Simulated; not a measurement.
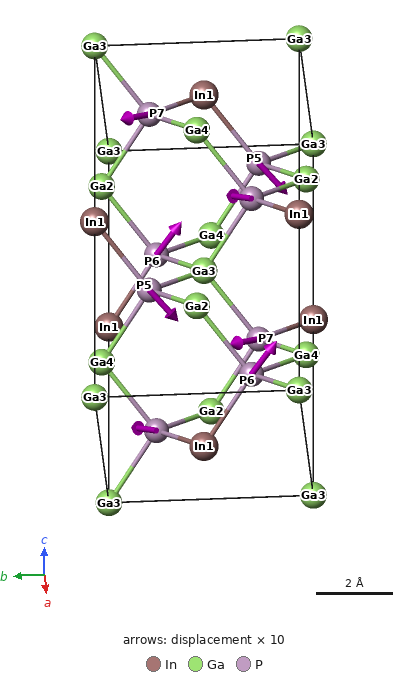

This is a relaxation of crystalline InGa3P4 (a generated structure, set up in I-42m) (coarse preliminary run). The starting structure is drawn; purple arrows show the displacements (the part carried along by the change of the cell is left out), 10 times their true length.

A ball-and-stick model of the conventional cell (2 times the calculation's cell), seen from a free direction. Lengths and directions refer to the drawn axes.

All numbers below come from DFT PBE, scalar-relativistic, plane waves, PAW. (plane-wave cutoff 420 eV; k-point mesh 4 × 4 × 4; occupations gaussian; smearing width 0.1 eV; no spin polarisation; cell and atoms relaxed; force threshold 0.04 eV/Å; at most 70 steps)

Question: Atoms of which element are displaced furthest, and by how much?

Answer: Phosphorus: up to 0.12 Å, against 0.00 Å for gallium.

Question: What did the optimiser do to the structure, and how much energy did it gain?

Answer: The largest moves relative to the cell, 0.12 Å, are those of P atoms. Ga and In stay in place. The drawn cell changes as follows: a = b 5.443 → 5.617 Å (+3.2 %), c 10.887 → 11.211 Å (+3.0 %); the volume changes by +9.6 %. Some distances before and after: In–P 2.357 → 2.547 Å, Ga–P 2.357 → 2.400 Å. Bond angles that change, for instance: P–Ga–P 109.5° → 104.5°, In–P–Ga 109.5° → 106.6°, Ga–P–Ga 109.5° → 112.1°. The space group stays I-42m (No. 121). Over 2 accepted moves (3 points after the start) the energy falls by 104 meV per atom. Largest force component: 1.2 eV/Å at the start, 0.0091 eV/Å at the end. The pressure goes from 9.56 to 0.15 GPa. At 1 point the geometry stayed and the basis and grid were re-selected for the new cell (energy shift of 0.6 meV per atom at most each time).

The PBE cell relaxation behind this (8 atoms in its input) needed 70 s of wall time on one thread of Intel Xeon at 2.5 GHz (Skylake/Cascade Lake), with a peak memory of 0.48 GiB. Launch command: `dft run input.yaml --threads 1 --pin off --max-ram 2560MiB --backend cpu --events-out ev --progress --plain --runs-dir out`. The host was shared with other jobs. The program was a development build.
